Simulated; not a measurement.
**Run report: Ir3O, geometry relaxation (part 2 of 2)**

Ir3O (Im-3m, 4 atoms in the cell); DFT PBE, scalar-relativistic, plane waves, PAW, no spin polarisation; cutoff 420 eV, 14×14×14 k-mesh, Gaussian smearing of 0.1 eV. The structure was made by a generator, so it may or may not be a known phase.

Geometry of the input (Å; fractional positions):
```
-2.4765  2.4765  2.4765
2.4765  -2.4765  2.4765
2.4765  2.4765  -2.4765
Ir 0.0000  0.5000  0.5000
Ir 0.5000  0.0000  0.5000
Ir 0.5000  0.5000  0.0000
O  0.0000  0.0000  0.0000
```

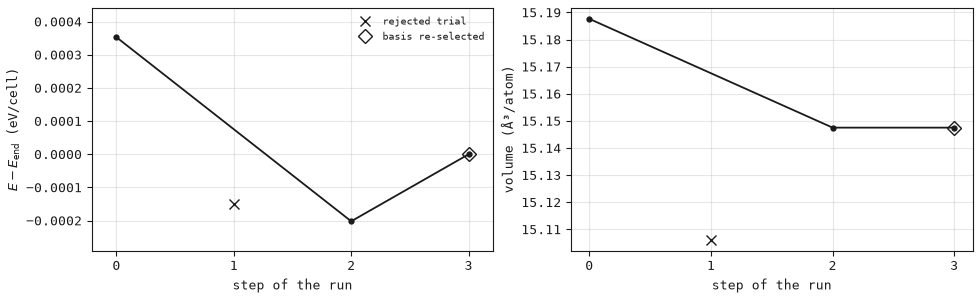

Progress of the relaxation, step by step (the first geometry is step 0 here and step 1 in the log). No atom moves by more than 0.005 Å relative to the cell. The volume changes by −0.3 %, with a = b = c 4.953 → 4.949 Å (−0.1 %). The space group stays Im-3m (No. 229). Over 2 geometry steps the energy falls by 0.6 meV per cell of the calculation. All forces vanish by symmetry, so only the cell relaxes. The pressure goes from −0.59 to −0.01 GPa. The line search rejected the trial step at point 1 (counted from 0) and went back. A last SCF at the same geometry on a re-selected plane-wave basis shifts the energy by +0.2 meV per cell of the calculation.

```
basis re-selected at this cell: Δ(F+E_penalty+E_count) = +2.015e-4 eV, ΔP = -0.005 GPa vs the last step (what re-selecting the basis moved, of the pressure what is left beyond the Pulay correction that the steps carried, after the strain that the cell walked since its last selection, with what the two solves' SCF thresholds leave and, on support functions, any second-order correction that the steps lacked; it is no measure of the basis error at this ecutwfc). This SCF's stress stands 8.01e-3 GPa from its target on what of the cell is left free (relax.cell.stress_tol is 5.00e-2 GPa) and its largest allowed force component is 2.45e-29 eV/Å (relax.f_tol is 1.00e-2 eV/Å): within both
SCF converged after 8 iterations
Free energy (F): -36366.073770 eV
Harris-Foulkes:  -36366.073770 eV  (|F-HF|=7.28e-12)
Internal energy: -36366.049678 eV  (E = F + TS)
E sigma→0 (E₀):  -36366.061724 eV
Entropy (-TS):   -0.024092 eV (-6.023 meV/atom)
Fermi energy:    17.902454 eV
--- Per-component energies (eV) ---
  E_band       = -564.159558
  E_kinetic    = 2034.105991
  E_local      = -4598.200376  (includes V_loc(G=0)·N_el)
  E_nonlocal   = 271.414365
  E_hartree    = 1722.721665
  E_xc         = -871.128194
  E_vxc        = -985.504103  (∫ρ·V_xc dr)
  E_paw        = -27827.951348  (= ΣΔE_a)
  E_vpaw       = -731.421140  (= ΣTr[D̂ρ^β])
  E_aug_tail   = 0.002376  (compensation charges beyond the density's cutoff)
  E_ewald      = -7097.014157
  E_smearing   = -0.024092  (= −TS)
  E_closure    = 0.000000  (closes the sum)
  Σ components = -36366.073770   (vs F -36366.073770, Δ=0.00e0)
--- Forces (eV/Å), atoms counted from 1 ---
  atom   1  Ir     0.00000000    -0.00000000     0.00000000
  atom   2  Ir     0.00000000    -0.00000000    -0.00000000
  atom   3  Ir     0.00000000     0.00000000     0.00000000
  atom   4  O     -0.00000000     0.00000000    -0.00000000
  max |Σ_I F_I| component: 8.31e-29 eV/Å
--- Stress (GPa, compression-positive) ---
       -0.008009      -0.000000      -0.000000
       -0.000000      -0.008009      -0.000000
       -0.000000      -0.000000      -0.008009
  P = ⅓ Tr σ = -0.0080 GPa (-0.080 kbar)
--- Band table (eV; the first three rows and the last of 104) ---
  k-point 0: bands = ["-74.5321", "-74.4188", "-74.4188", "-31.9363", "-31.9363", "-31.9363", "-31.2025", "-31.2025", "-31.2025", "-30.9095", "-30.9095", "-30.9095", "-0.5170", "10.0470", "11.6665", "11.6665", "11.9277", "11.9277", "11.9277", "14.1358", "14.1358", "14.1358", "16.1738", "17.1407", "17.1407", "17.1407", "17.4902", "17.4902", "18.6687", "18.6687", "18.6687", "21.9471", "23.4220", "23.4220", "23.4220"]
  k-point 1: bands = ["-74.5309", "-74.4200", "-74.4188", "-31.9364", "-31.9244", "-31.9240", "-31.2036", "-31.2024", "-31.2019", "-30.9226", "-30.9221", "-30.9101", "-0.5066", "10.0993", "11.6912", "11.7341", "11.9327", "11.9610", "11.9815", "14.0189", "14.0740", "14.1622", "16.2840", "17.0906", "17.0925", "17.1201", "17.5242", "17.6260", "18.5593", "18.6140", "18.6172", "21.3934", "23.0121", "23.4349", "23.9049"]
  k-point 2: bands = ["-74.5272", "-74.4237", "-74.4189", "-31.9367", "-31.8895", "-31.8876", "-31.2071", "-31.2026", "-31.2001", "-30.9611", "-30.9589", "-30.9119", "-0.4774", "10.2406", "11.7661", "11.9340", "11.9461", "12.0630", "12.1414", "13.7325", "13.9599", "14.2419", "16.5044", "16.9301", "16.9471", "17.0490", "17.6553", "17.9665", "18.2520", "18.4840", "18.4855", "20.4365", "22.0362", "23.4636", "24.6458"]
  k-point 103: bands = ["-74.4936", "-74.4936", "-74.3825", "-31.9507", "-31.9507", "-31.9507", "-31.1790", "-31.1790", "-31.1790", "-30.9219", "-30.9219", "-30.9219", "-0.4161", "11.3976", "11.3976", "11.8401", "13.0910", "13.0910", "13.0910", "13.4433", "13.4433", "13.4433", "16.5068", "16.5258", "16.5258", "16.5258", "17.4006", "17.4006", "18.7007", "18.7007", "18.7007", "20.3467", "20.3467", "20.3467", "23.7344"]
--- Relaxed structure (3 steps of the walk, 2 accepted, 1 SCFs on fresh bases) ---
  F+E_penalty+E_count = -36366.07377001 eV   max|allowed force component| = 2.446e-29 eV/Å   (the final SCF, on the basis selected at the relaxed cell)
  cell:  # Å, volume = 60.5901 Å³
    - [-2.4742711657224534, 2.4742711657224534, 2.4742711657224534]
    - [2.4742711657224534, -2.4742711657224534, 2.4742711657224534]
    - [2.4742711657224534, 2.4742711657224534, -2.4742711657224534]
  atoms:
    - { symbol: Ir, position: [-1.27376176336305e-35, 0.5, 0.5] }
    - { symbol: Ir, position: [0.5, -1.2737617633586846e-35, 0.5] }
    - { symbol: Ir, position: [0.5, 0.5, -8.172506551901022e-36] }
    - { symbol: O, position: [5.848208682914978e-47, 4.933677781791424e-46, 5.081955198791316e-46] }
```

## Trajectory as extended XYZ (Å, eV, eV/Å), 4 frames, from step=1 to step=4
```
4
Lattice="-2.4765 2.4765 2.4765 2.4765 -2.4765 2.4765 2.4765 2.4765 -2.4765" Properties=species:S:1:pos:R:3:forces:R:3 step=1 energy=-36366.07342 pressure_GPa=-0.59
Ir    2.4765    0.0000    0.0000    0.0000   0.0000   0.0000
Ir    0.0000    2.4765    0.0000    0.0000   0.0000   0.0000
Ir    0.0000    0.0000    2.4765    0.0000   0.0000   0.0000
O     0.0000    0.0000    0.0000    0.0000   0.0000   0.0000
4
Lattice="-2.4720 2.4720 2.4720 2.4720 -2.4720 2.4720 2.4720 2.4720 -2.4720" Properties=species:S:1:pos:R:3:forces:R:3 step=2 energy=-36366.07392 pressure_GPa=0.61 accepted=F
Ir    2.4720    0.0000    0.0000    0.0000   0.0000   0.0000
Ir    0.0000    2.4720    0.0000    0.0000   0.0000   0.0000
Ir    0.0000    0.0000    2.4720    0.0000   0.0000   0.0000
O     0.0000    0.0000    0.0000    0.0000   0.0000   0.0000
4
Lattice="-2.4743 2.4743 2.4743 2.4743 -2.4743 2.4743 2.4743 2.4743 -2.4743" Properties=species:S:1:pos:R:3:forces:R:3 step=3 energy=-36366.07397 pressure_GPa=-0.00
Ir    2.4743    0.0000    0.0000    0.0000   0.0000   0.0000
Ir    0.0000    2.4743    0.0000    0.0000   0.0000   0.0000
Ir    0.0000    0.0000    2.4743    0.0000   0.0000   0.0000
O     0.0000    0.0000    0.0000    0.0000   0.0000   0.0000
4
Lattice="-2.4743 2.4743 2.4743 2.4743 -2.4743 2.4743 2.4743 2.4743 -2.4743" Properties=species:S:1:pos:R:3:forces:R:3 step=4 energy=-36366.07377 pressure_GPa=-0.01
Ir    2.4743    0.0000    0.0000    0.0000   0.0000   0.0000
Ir    0.0000    2.4743    0.0000    0.0000   0.0000   0.0000
Ir    0.0000    0.0000    2.4743    0.0000   0.0000   0.0000
O     0.0000    0.0000    0.0000    0.0000   0.0000   0.0000
```

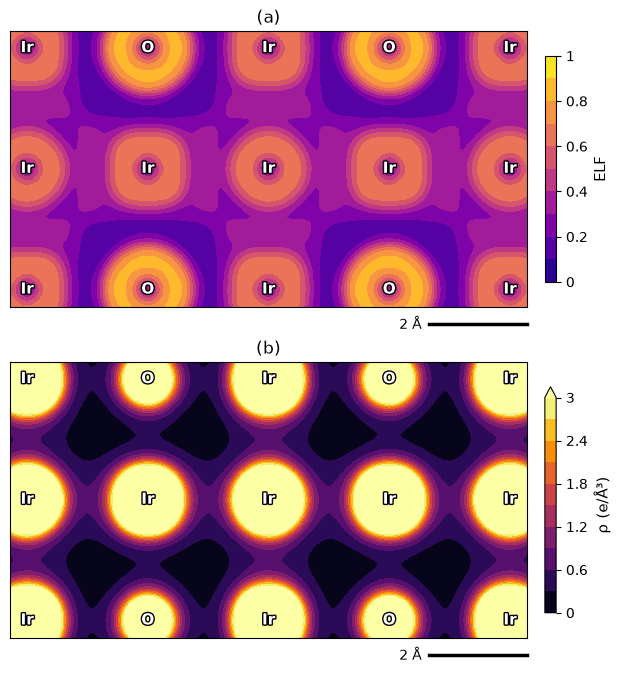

(a) ELF; (b) valence pseudo-density on the (100) plane of the conventional cell. Atoms in the plane: Ir and O. Ir–Ir (2.47 Å): ρ at the midpoint is about 0.67 e/Å³; the ELF is about 0.35 at the midpoint; no shared electron pair. Ir–O (2.47 Å): the density is about 0.34 e/Å³ at the midpoint; the ELF is about 0.15 at the midpoint (a polar contact without a shared pair, in a metal). Away from the nuclei the density in this plane falls to 0.14 e/Å³ at its lowest. The strong features right at Ir lie inside the PAW spheres (semicore, d or f shells) and say nothing about bonding. The fields are those of the smooth PAW valence density.

## Summary

| quantity | value |
| --- | --- |
| outcome | converged |
| space group (tolerance 0.01 Å) | Im-3m (229) |
| electrons treated | 57 |
| free energy | −36366.0738 eV |
| Fermi energy | 17.902 eV |
| gap on the k-point mesh | none (metallic) |
| pressure | −0.01 GPa |
| final volume | 60.59 Å³ |
| largest force (length of the vector) at the end | under 0.001 eV/Å |
| final cell | a = 4.286 Å, b = 4.286 Å, c = 4.286 Å, α = 109.47°, β = 109.47°, γ = 109.47° |
| wall time | 39 s |
| peak memory | 0.44 GiB |

Spin–orbit coupling is left out, which matters for Ir. The cell holds an odd number of electrons but the run has no spin polarisation.

Hardware: one thread of Arm Neoverse V1. The host was shared with other jobs. The program was a development build.
